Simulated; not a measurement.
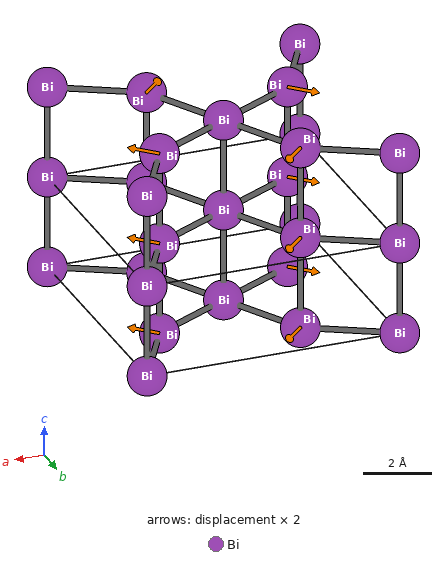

This is a relaxation of a crystal of Bi (a generated structure, set up in P4/mbm) (coarse preliminary run). The starting structure is drawn; orange arrows show the displacements (the part carried along by the change of the cell is left out), magnified 2 times.

Style: ball-and-stick. Shown: the cell of the calculation, repeated 1 × 1 × 2 with one cell outlined, from a free direction.

All numbers below come from DFT PBE, scalar-relativistic, plane waves, PAW. Settings: plane-wave cutoff 420 eV; k-point mesh 2 × 2 × 6; occupations gaussian; smearing width 0.1 eV; no spin polarisation; cell and atoms relaxed; force threshold 0.04 eV/Å; at most 70 steps.

### Describe the change and its energy.

The largest moves relative to the cell, 0.53 Å, are those of Bi atoms. The volume changes by +19.3 %, with a = b 8.051 → 8.379 Å (+4.1 %), c 2.952 → 3.250 Å (+10.1 %). Some distances before and after: Bi–Bi 4.026 → 3.127 Å, Bi–Bi 2.966 → 3.276 Å, Bi–Bi 2.952 → 3.250 Å. Among the angles between lasting bonds that change: Bi–Bi–Bi 147.4° → 129.4°. The space group stays P4/mbm (No. 127). After 5 accepted moves (8 points after the start) the energy has fallen by 3.005 eV per cell of the calculation. Largest force component: 0.72 eV/Å at the start, 0.0041 eV/Å at the end. Pressure: 14.50 GPa at the start and 0.12 GPa at the end. The line search rejected the trial step at point 4 of the run, counted from 0. The SCF was repeated twice at an unchanged geometry on a basis and grid sized afresh for the cell, which shifted the energy by 8.0 meV per cell of the calculation at most.

Limits of the set-up: the k-point mesh is coarse for a cell with partly filled bands.

Timing: the PBE cell relaxation behind this (6 atoms in its input) took 91 s on one thread of Arm Neoverse V1, with a peak memory of 0.48 GiB. The command was `dft run input.yaml --threads 1 --pin off --max-ram 2560MiB --backend cpu --events-out ev --progress --plain --runs-dir out`. The host was shared, so the time is rough. The program was a development build.
